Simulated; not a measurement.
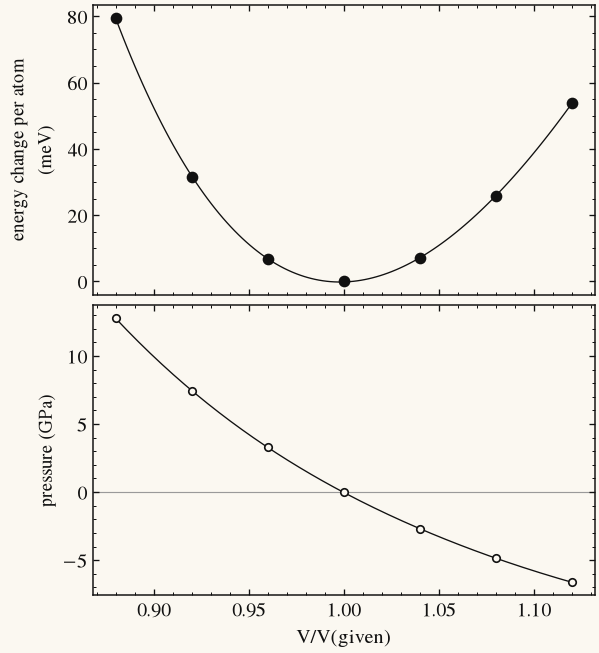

The plot gives the computed energy change per atom and pressure against V/V(given) for As, space group Im-3m (No. 229).

Cell as given: a = 2.933 Å, b = 2.933 Å, c = 2.933 Å, α = 109.47°, β = 109.47°, γ = 109.47°; 1 atom.

How it was computed, with an electronic-structure code: plane-wave DFT, scalar-relativistic PAW made under PBE with cores redone for the functional, no dispersion; the given relaxed cell is scaled uniformly, energy at zero smearing counts from the unscaled cell, pressure at the given Fermi-Dirac smearing is positive in compression. Level: RPBE, no spin polarisation.

- wave cutoff: 420 eV
- smearing width: 0.1 eV
- k mesh: 15×15×15

V(given) is 19.43 Å³/atom.

Give the values behind the plot as a table.

```csv
V/V(given),energy change per atom (meV),pressure (GPa)
0.88,79.47,12.76
0.92,31.65,7.46
0.96,6.92,3.28
1.00,0.00,-0.03
1.04,7.14,-2.69
1.08,25.73,-4.86
1.12,53.84,-6.63
```

Run times: 7 timed runs behind this (RPBE equation of state) needed 0.67 to 1 s of wall time each (median 0.76 s), on 2 threads of Intel Xeon Platinum 8488C (Sapphire Rapids). The hosts were shared with other jobs. The program was a development build.
